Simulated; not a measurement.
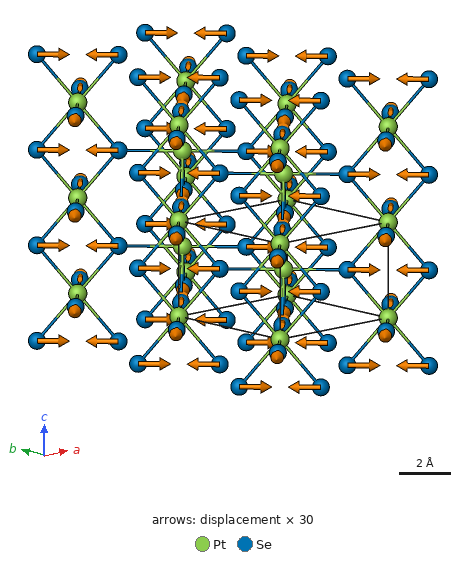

A relaxation of solid PtSe₂ (a generated structure, set up in P4_2/mnm). The starting structure is drawn; orange arrows show the displacements (the part carried along by the change of the cell is left out), magnified 30 times.

The picture is a ball-and-stick view of the cell of the calculation, repeated 1 × 2 × 2 with one cell outlined, seen from a free direction.

Case: cell and atoms relaxed from a first guess.

Computed with DFT, PBE, PAW with the program's default frozen-core files, scalar-relativistic.

Input
```yaml
crystal:
  lattice:
    - [5.819647764, 0.0, 0.0]
    - [0.0, 5.819647764, 0.0]
    - [0.0, 0.0, 3.8409675242]
  atoms:
    - { symbol: Pt, position: [0.0, 0.0, 0.0] }
    - { symbol: Pt, position: [0.5, 0.5, 0.5] }
    - { symbol: Se, position: [0.305, 0.305, 0.0] }
    - { symbol: Se, position: [0.695, 0.695, 0.0] }
    - { symbol: Se, position: [0.805, 0.195, 0.5] }
    - { symbol: Se, position: [0.195, 0.805, 0.5] }
kpoints:
  mp_grid: { grid: [5, 5, 8] }
scf:
  occupations: { method: fermi_dirac, width: 0.05 }
hamiltonian:
  xc: pbe
  pseudopotentials: { kind: paw }
output:
  forces: true
  stress: true
relax:
  f_tol: 0.005
  max_steps: 80
  cell: {}
```

Question: Atoms of which element are displaced furthest, and by how much?

Answer: Selenium: up to 0.044 Å, against 0.000 Å for platinum.

Question: What happened in the run?

Answer: The largest moves relative to the cell, 0.044 Å, are those of Se3, Se4, Se5 and Se6. Se4 goes along [−1 −1 0]. Pt stays in place. The drawn cell changes as follows: a = b 5.820 → 5.781 Å (−0.7 %), c 3.841 → 4.024 Å (+4.8 %); the volume changes by +3.4 %. Some distances before and after: Pt1–Se5 2.503 → 2.540 Å, Pt1–Se3 2.510 → 2.537 Å. Bond angles that change, for instance: Pt2–Se3–Pt2 100.2° → 104.8°, Se5–Pt1–Se5 100.2° → 104.8°, Se5–Pt1–Se6 79.8° → 75.2°. The space group stays P4_2/mnm (No. 136). Over 4 accepted moves (5 points after the start) the energy falls by 0.141 eV per cell of the calculation. The largest force component goes from 0.094 to under 0.0001 eV/Å. The pressure goes from 4.38 to 0.00 GPa. The SCF was repeated once at an unchanged geometry on a basis and grid sized afresh for the cell, which shifted the energy by 0.7 meV per cell of the calculation at most.

The run behind this (6 atoms in its input) took 68 s of wall time on 2 threads (processor not recorded). The program was a development build.
